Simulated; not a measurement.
# Run report: AlP, single-point calculation

AlP (2 atoms in the cell), computed with DFT, r2SCAN, plane waves, PAW, no spin polarisation.

The structure was built on a prototype by a generator. The geometry comes from this level: r2SCAN. It belongs to a series of runs on one base structure; here: scf.occupations = tetrahedron.

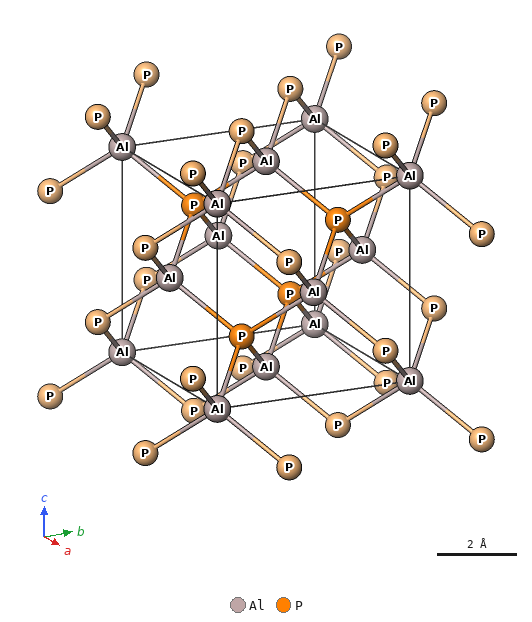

**Figure 1.** The structure as given in the input (ball-and-stick view of the cell 4 times as large as that of the calculation, set on its symmetry axes, seen slightly off an axis; neighbours outside the cell are drawn fainter). An atom can appear more than once, as a periodic image.

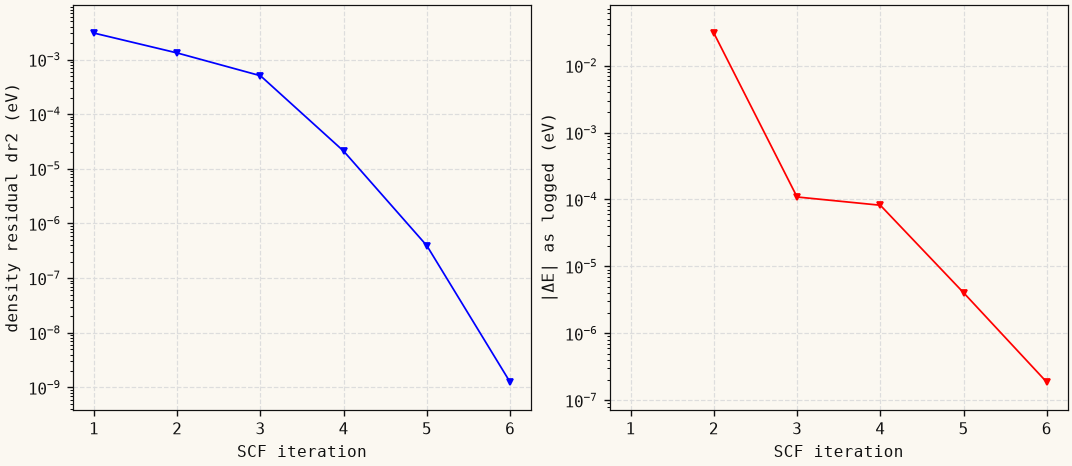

**Figure 2.** Convergence of the self-consistent field: density residual dr2 and size of the energy change against the SCF iteration. The residual falls at every step.

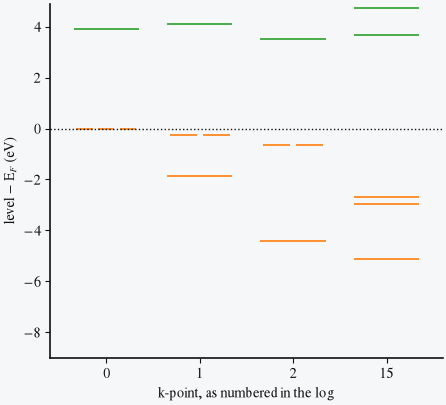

**Figure 3.** Kohn–Sham levels near the Fermi level (dotted) at the few k-points that the log prints; levels within 0.02 eV of each other stand side by side. Among these points the highest filled and lowest empty levels are 3.52 eV apart; the gap on the full mesh, 1.92 eV, has an edge at a point that isn't printed.

The input that produced these results follows, with the program's output.

**Input**
```yaml
crystal:
  lattice:
    - [0.0, 2.7392572093, 2.7392572093]
    - [2.7392572093, 0.0, 2.7392572093]
    - [2.7392572093, 2.7392572093, 0.0]
  atoms:
    - { symbol: Al, position: [0.0, 0.0, 0.0] }
    - { symbol: P, position: [0.25, 0.25, 0.25] }
kpoints:
  mp_grid: { grid: [6, 6, 6] }
hamiltonian:
  xc: r2scan
scf:
  occupations: { method: tetrahedron }
  n_extra_bands: 4
output:
  forces: true
  stress: true
  eigenvalues: true
```

Launch command:
```bash
dft run input.yaml --threads 4 --pin off --max-ram 3686MiB --backend cpu --events-out ev --progress --plain --runs-dir out
```

**Output**
```
Warning: output.forces, output.stress, relax.cell or npt_langevin: where a Kohn–Sham band that disperses or a degenerate level is filled in part under the method tetrahedron, the forces or the stress that this run publishes need not agree with its energy (scf.occupations.method in the input reference, under Limitations); prefer a smearing scheme for the forces or the stress
scf.n_extra_bands = 4 over 4 filled bands (N_el = 8.0): the run solves 8 bands
Engine: dft, aarch64-unknown-linux-gnu
Pseudopotentials: kind: paw
Pseudopotential: Al, paw, valence charge 3, recommended cutoff 500 eV (meta_gga), Al.paw
Pseudopotential: P, paw, valence charge 5, recommended cutoff 500 eV (meta_gga), P.paw
Functional definition: r2SCAN
  parameter k0 = 0.174
  parameter k1 = 0.065
  parameter a1 = 4.9479
  exchange = r2scan_x(k0 = k0, k1 = k1, a1 = a1)
  correlation = r2scan_c
Crystal: 2 atoms, lattice volume = 41.108 Å³
Basis set: ecut = 500 eV, 1037 PW (Γ), exchange–correlation on 120×120×120 points (64 copies of the dense FFT grid, shifted against one another)
Bands: 8, of which v1, the nominal top of the filled ones, is band 4 counted from 1 (3 counted from 0)
Symmetry: 24 space group operations
Space group: F-43m (ITA 216), of the structure as read, at distance tolerance 3.5e-5 Å
k-points: 16 of 216 (time reversal used)
Non-local potential: Al, projectors of the file, l = 0: 2, l = 1: 2, l = 2: 1
Non-local potential: P, projectors of the file, l = 0: 2, l = 1: 2, l = 2: 2
PAW form: soft (Blöchl's): semilocal exchange-correlation on the pseudo side does not see the compensation charge
PAW frozen core: Al, regenerated for the run's functional (the file was generated under x = pbe(κ = 0.804, μ = 0.2195149727645171), c = pbe(β = 0.06672455060314922))
PAW frozen core: P, regenerated for the run's functional (the file was generated under x = pbe(κ = 0.804, μ = 0.2195149727645171), c = pbe(β = 0.06672455060314922))
PAW one-centre angular grid: Al, 302 points (default); XC on 160 Gauss nodes
PAW one-centre angular grid: P, 302 points (default); XC on 160 Gauss nodes
Initial density: superposition of atomic densities (neutral atoms: chi_scale 0, normalization atom), corrected by the library's trained network
Initial wavefunctions: pseudopotential atomic-orbital guess
Functional: x = r2scan, c = r2scan; τ floored in thin density (d = 2e-4 eV/Å³)
SCF iter   1: F=—  HF=-1301.029250 eV  |F-HF|=—  |Δ(HF+E_count)|=         —  Δρ=2.90e-3  dr2=3.05e-3  dr2_τ=1.29e-2  ethr=1.77e-3  ⟨swp⟩=6.5  Hψ=1239  notcnv=0
preconditioner: auto → none  [insulator: Δε(μ)=1.872 eV  Ē_g=10.591 eV  n_scr=8 (ndim 8)  ℏωp=16.4 eV  f_vac=0.000  ε∞_Penn≈3.4]
SCF iter   2: F=—  HF=-1301.059850 eV  |F-HF|=—  |Δ(HF+E_count)|=   3.06e-2  Δρ=1.94e-3  dr2=1.32e-3  dr2_τ=1.83e-5  ethr=3.81e-5  ⟨swp⟩=3.0  Hψ=444  notcnv=0
SCF iter   3: F=—  HF=-1301.059959 eV  |F-HF|=—  |Δ(HF+E_count)|=   1.09e-4  Δρ=8.26e-4  dr2=5.06e-4  dr2_τ=6.11e-6  ethr=1.64e-5  ⟨swp⟩=2.8  Hψ=279  notcnv=0
SCF iter   4: F=—  HF=-1301.059877 eV  |F-HF|=—  |Δ(HF+E_count)|=   8.21e-5  Δρ=1.81e-4  dr2=2.11e-5  dr2_τ=2.35e-7  ethr=6.33e-6  ⟨swp⟩=2.8  Hψ=252  notcnv=0
SCF iter   5: F=—  HF=-1301.059881 eV  |F-HF|=—  |Δ(HF+E_count)|=   4.06e-6  Δρ=3.58e-5  dr2=3.92e-7  dr2_τ=1.42e-8  ethr=2.64e-7  ⟨swp⟩=3.2  Hψ=305  notcnv=0
SCF iter   6: F=-1301.059881 eV  HF=-1301.059881 eV  |F-HF|=2.45e-9  |Δ(HF+E_count)|=   1.87e-7  Δρ=2.32e-6  dr2=1.25e-9  dr2_τ=7.63e-11  ethr=1.25e-9  ⟨swp⟩=5.0  Hψ=424  notcnv=0
SCF 1 converged in 6 iterations: F = -1301.059881 eV  dr2 = 1.25e-9
  greatest PAW one-centre occupation: 0.776 electrons in one spin orbital (limit 2), on the P atom at site 1 (counted from 0), in its partial waves of l = 0
SCF converged after 6 iterations
Stability not checked: this state was not tested for a lower state beside it, because cold or Methfessel-Paxton smearing, or corrected tetrahedra, fill the levels in a way that the test cannot read (fill_not_monotonic; see scf.lower_state_search)
Free energy (F): -1301.059881 eV
Harris-Foulkes:  -1301.059881 eV  (|F-HF|=2.45e-9)
Internal energy: -1301.059881 eV  (E = F + TS)
E sigma→0 (E₀):  -1301.059881 eV
Fermi energy:    4.791187 eV
--- Per-component energies (eV) ---
  E_band       = 1.738870
  E_kinetic    = 93.962444
  E_local      = -82.362939  (includes V_loc(G=0)·N_el)
  E_nonlocal   = 43.304567
  E_hartree    = 25.393133
  E_xc         = -95.656712
  E_vxc        = -96.669332  (∫ρ·V_xc dr)
  E_paw        = -1049.069164  (= ΣΔE_a)
  E_vpaw       = -11.357155  (= ΣTr[D̂ρ^β])
  E_aug_tail   = -0.000000  (compensation charges beyond the density's cutoff)
  E_vtau       = 4.075201  (kinetic-family band-sum trace: ∫τ·v_τ [+ j·A + Jᵃ·Aᵃ] dr)
  E_ewald      = -236.480259
  E_core_change = -0.150950  (= ΣΔE_core)
  E_smearing   = -0.000000  (= −TS)
  E_closure    = -0.000000  (closes the sum)
  Σ components = -1301.059881   (vs F -1301.059881, Δ=0.00e0)
--- Forces (eV/Å), atoms counted from 1 ---
  atom   1  Al     0.00000000    -0.00000000     0.00000000
  atom   2  P     -0.00000000     0.00000000     0.00000000
  max |Σ_I F_I| component: 7.40e-17 eV/Å
--- Stress (GPa, compression-positive) ---
        0.037137      -0.000000      -0.000000
        0.000000       0.037137       0.000000
        0.000000       0.000000       0.037137
  P = ⅓ Tr σ = 0.0371 GPa (0.371 kbar)
--- Band table (eV; the first three rows and the last of 16) ---
  k-point 0: bands = ["-7.1439", "4.7912", "4.7912", "4.7912", "8.6991", "9.7363", "9.7363", "9.7363"]
  k-point 1: bands = ["-6.8313", "2.9199", "4.5430", "4.5430", "8.9085", "10.1874", "10.1874", "10.9822"]
  k-point 2: bands = ["-6.0208", "0.3828", "4.1585", "4.1585", "8.3141", "10.2353", "10.2353", "13.3588"]
  k-point 15: bands = ["-4.7085", "-0.3302", "1.8189", "2.0837", "8.4729", "9.5121", "13.0169", "13.3342"]
```

**Summary**

- outcome: converged
- space group (tolerance 0.01 Å): F-43m (216)
- electrons treated: 8
- free energy: −1301.0599 eV
- Fermi energy: 4.791 eV
- gap on the k-point mesh: 1.92 eV
- pressure: 0.04 GPa
- largest force (length of the vector): under 0.001 eV/Å
- hardware: 4 threads of Arm Neoverse N1, 54 GiB of memory available, shared host
- wall time: 1.4 s (CPU time 3.9 s)
- peak memory: 0.39 GiB

**Notes**

Settings chosen away from the usual ones: scf.occupations = tetrahedron.
